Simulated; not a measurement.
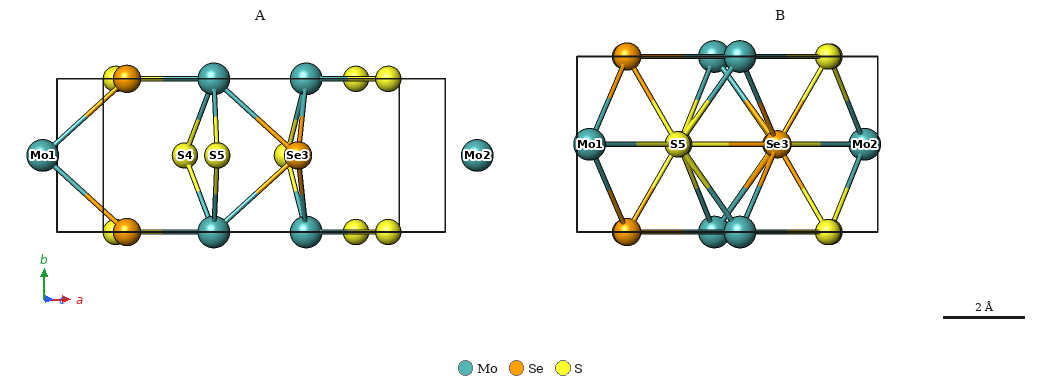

Two geometries of a crystal of Mo2SeS3 (built on the Ca2ZnGa3-8 type type), drawn at one scale. One is the start of a relaxation, the other its converged end. A ball-and-stick model of the conventional cell (2 times the calculation's cell), seen along the c axis. Lengths and directions refer to the drawn axes.

These are results of an electronic-structure code, DFT, PBEsol, plane waves, PAW, not measurements. Settings: plane-wave cutoff 420 eV; k-point mesh 6 × 6 × 4; occupations fermi dirac; smearing width 0.03 eV; no spin polarisation; cell and atoms relaxed; force threshold 0.01 eV/Å; at most 120 steps.

**Which geometry has the lower energy?**

Structure A is the relaxed one. After 27 accepted moves (30 points after the start) the energy has fallen by 10.210 eV per cell of the calculation. The largest force component goes from 0.87 to 0.0088 eV/Å. The pressure goes from −16.86 to 0.02 GPa. The line search rejected the trial step at point 15 of the run, counted from 0. At 2 points the geometry stayed and the basis and grid were re-selected for the new cell (energy shift of 77.1 meV per cell of the calculation at most each time). The atom that moves furthest relative to the cell is a Mo atom (2.16 Å roughly along [1 0 1]). Largest moves by element: Mo 2.16 Å, Se 1.06 Å, S 0.71 Å. The volume changes by +1.8 %, with a 10.340 → 10.079 Å (−2.5 %), b 4.370 → 3.814 Å (−12.7 %), c 7.174 → 6.728 Å (−6.2 %), β 133.6° → 112.5°. Near-neighbour distances that change, for instance: Mo–S 3.144 → 5.432 Å, Mo–Mo 4.896 → 2.879 Å, Mo–S 3.123 → 4.944 Å, Mo–S 3.234 → 5.008 Å. Near contacts open: Mo–S (3.09 → 4.43 Å), Mo–S (3.12 → 4.94 Å). Among the angles between lasting bonds that change: Se–Mo–S 74.0° → 130.1°, Se–Mo–S 118.1° → 160.6°, S–Mo–S 75.5° → 114.3°. The space group stays Cm (No. 8). Cost: 3.9 min on 2 threads of Arm Neoverse V2, on a shared host, peak memory 0.49 GiB.
